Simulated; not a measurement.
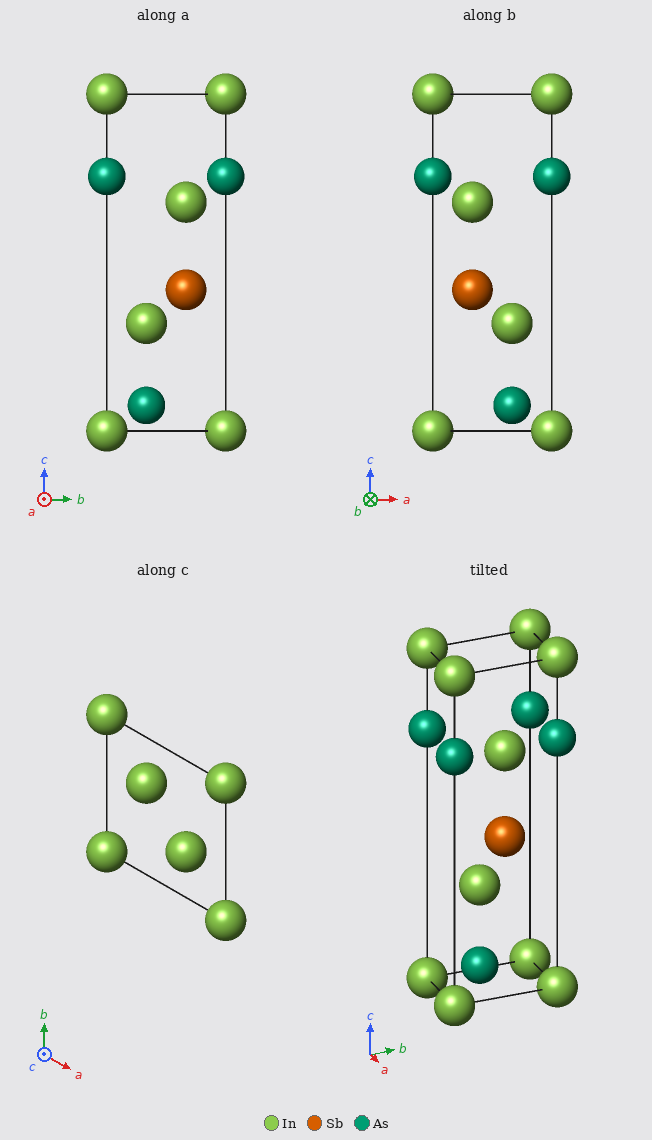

A spheres-only rendering, viewed along the a axis, along the b axis, along the c axis and slightly off an axis. Atoms at the boundary of the conventional unit cell (the box) are drawn once for each face, edge or corner they touch.

Lattice parameters: a = 4.388 Å, b = 4.388 Å, c = 10.772 Å, α = 90.00°, β = 90.00°, γ = 120.00°.

> Put the structure into a table of Wyckoff sites, with free fractional coordinates to two decimals.

Space group P3m1 (No. 156).
```json
{"atom": "In", "site": "1a", "x": "0.00", "y": "0.00", "z": "0.00"}
{"atom": "In", "site": "1b", "x": "0.3333", "y": "0.6667", "z": "0.68"}
{"atom": "In", "site": "1c", "x": "0.6667", "y": "0.3333", "z": "0.32"}
{"atom": "Sb", "site": "1b", "x": "0.3333", "y": "0.6667", "z": "0.42"}
{"atom": "As", "site": "1a", "x": "0.00", "y": "0.00", "z": "0.76"}
{"atom": "As", "site": "1c", "x": "0.6667", "y": "0.3333", "z": "0.08"}
```

It goes back to a structure type filled with these elements by a generator (whether the compound takes this form wasn't checked). It was relaxed at fixed volume with DFT PBE, scalar-relativistic, plane waves, PAW.

The PBE fixed-volume relaxation behind this (6 atoms in its input) took 78 s of wall time on 4 threads of Arm Neoverse V1, with a peak memory of 0.84 GiB. The command was `dft run input.yaml --threads 4 --pin off --max-ram 8192MiB --backend cpu --events-out ev --progress --plain --runs-dir out`. The host was shared, so the time is rough. The program was a development build.
